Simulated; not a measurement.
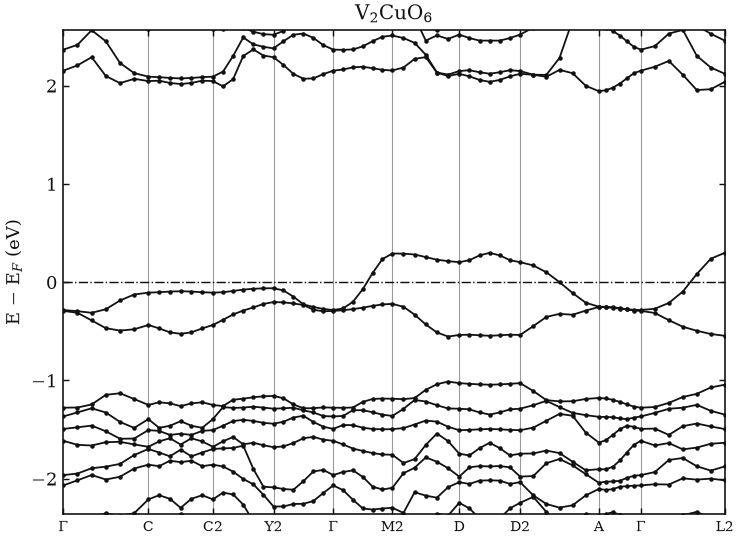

Band structure. Energies are counted from the Fermi level. The path runs straight from each named point to the next. The path has few k points, so lines between them are rough.

System: V₂CuO₆, space group C2 (No. 5), 9 atoms in the cell; a = 3.48 Å, b = 4.89 Å, c = 6.50 Å, α = 69.93°, β = 90.00°, γ = 110.88°.

Computed with an electronic-structure code: DFT with r2SCAN, PAW plane waves, no spin polarisation, 6×6×4 k mesh, 500 eV cutoff, Fermi-Dirac smearing of 0.1 eV.

Metal, semiconductor or insulator?

A metal: bands cross the Fermi level along this path.

Which levels at L2 lie nearest to the Fermi level?

At L2 the nearest levels lie 0.55 eV below and 0.30 eV above the Fermi level.

Are there flat bands near the Fermi level?

3 bands within 1.5 eV of the Fermi level are narrower than 0.3 eV along the path; they lie between −1.6 and −1.0 eV and signal localised states.

The run has no spin polarisation, so a magnetic state may lie lower. The structure was built from a prototype or by substitution, so it need not be a known phase. The atoms aren't at rest in this cell (largest force 1.3 eV/Å), so the relaxed material can differ.

Run time: the run behind this (9 atoms in its input) needed 73 s of wall time on one thread (processor not recorded). The program was a development build.
